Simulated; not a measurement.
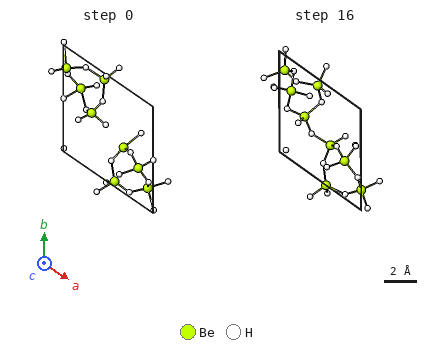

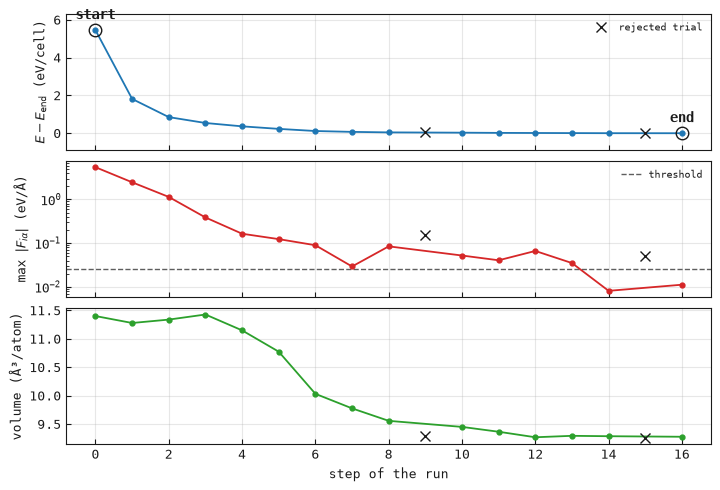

First and last geometry of a relaxation of crystalline BeH2 (a generated structure, set up in P1) (coarse preliminary run), with the history of the run. Style: ball-and-stick. Shown: the cell of the calculation, along the c axis.

All numbers below come from DFT PBE, scalar-relativistic, plane waves, PAW. Set-up: plane-wave cutoff 420 eV; k-point mesh 4 × 4 × 4; occupations gaussian; smearing width 0.1 eV; no spin polarisation; cell and atoms relaxed; force threshold 0.025 eV/Å; at most 60 steps.

Read the history and describe the run.

The run was cut off at its time limit before it had confirmed the relaxation, so the last structure need not be the relaxed one. The atom that moves furthest relative to the cell is an H atom (1.00 Å along [2 −1 0]). Largest moves by element: H 1.00 Å, Be 0.49 Å. Cell: a 7.239 → 6.655 Å (−8.1 %), b 7.010 → 6.655 Å (−5.1 %), c 7.019 → 6.652 Å (−5.2 %), α 104.1° → 105.2°, β 106.0° → 105.3°, γ 117.5° → 118.3°. Volume −18.6 %. Among the contacts that change: Be–H 1.883 → 1.427 Å, Be–H 1.128 → 1.440 Å, Be–H 1.151 → 1.425 Å, Be–H 1.173 → 1.427 Å. New bonds form: Be–H (1.88 → 1.43 Å). Bond angles that change, for instance: Be–H–Be 176.8° → 126.9°, Be–H–Be 163.0° → 127.0°, Be–H–Be 170.1° → 135.8°. The space group stays P1 (No. 1). After 14 accepted moves (16 points after the start) the energy has fallen by 5.453 eV per cell of the calculation. Largest force component: 5.5 eV/Å at the start, 0.011 eV/Å at the end. The pressure goes from 4.25 to 0.02 GPa. The line search rejected the trial steps at points 9, 15 of the run, counted from 0.

Timing: the PBE cell relaxation behind this (24 atoms in its input) was stopped at its time limit after 9.7 min of wall time on one thread of Arm Neoverse V2, with a peak memory of 0.66 GiB. Command: `dft run input.yaml --threads 1 --pin off --max-ram 2560MiB --backend cpu --events-out ev --progress --plain --runs-dir out`. The host was shared, and the program was a development build.
